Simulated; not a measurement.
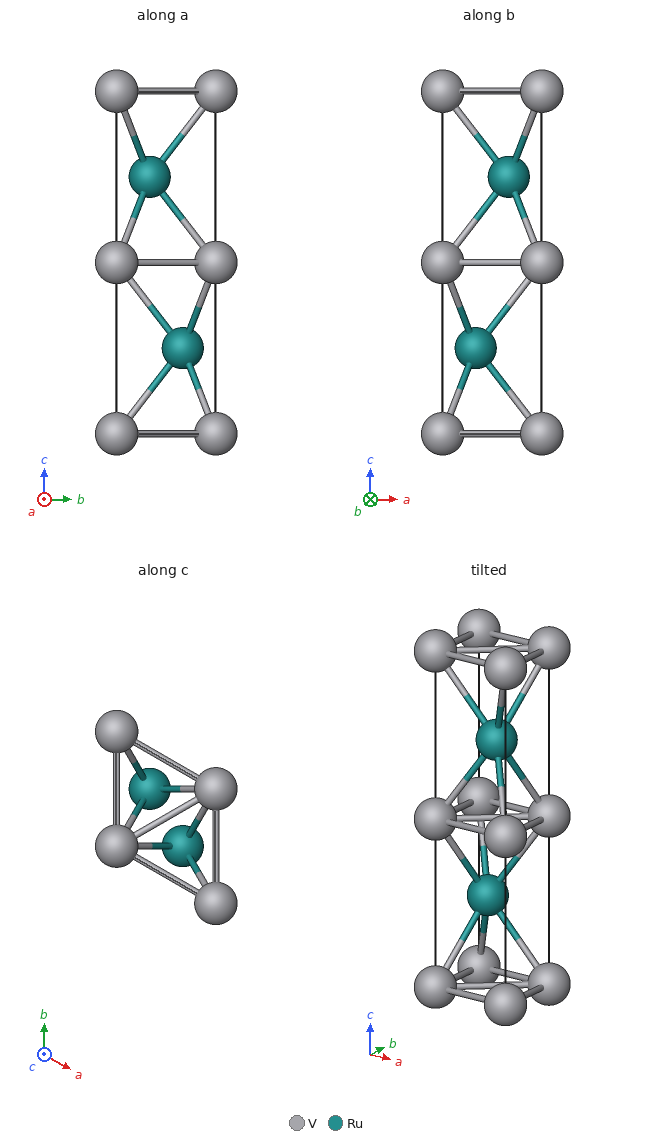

A ball-and-stick rendering, viewed along the a axis, along the b axis, along the c axis and slightly off an axis. The lines enclose the conventional unit cell; boundary atoms appear with their images.

Lattice parameters: a = 2.770 Å, b = 2.770 Å, c = 8.283 Å, α = 90.00°, β = 90.00°, γ = 120.00°. Put a along x and b in the xy plane.

> Write down what is shown as a POSCAR file.

```
V Ru
1.0
     2.770    0.000    0.000
    -1.385    2.399    0.000
     0.000    0.000    8.283
V Ru
2 2
Direct
  0.0000 0.0000 0.0000
  0.0000 0.0000 0.5000
  0.3333 0.6667 0.2500
  0.6667 0.3333 0.7500
```

Its origin is a structure type filled with these elements by a generator (whether the compound takes this form wasn't checked). It is drawn as it came out of a relaxation with the program, DFT PBE, scalar-relativistic, plane waves, PAW.

Timing: the PBE cell relaxation behind this (4 atoms in its input) took 97 s (wall time) on one thread of Arm Neoverse V1, with a peak memory of 0.5 GiB. The host was shared, so the time is rough. The program was a development build.
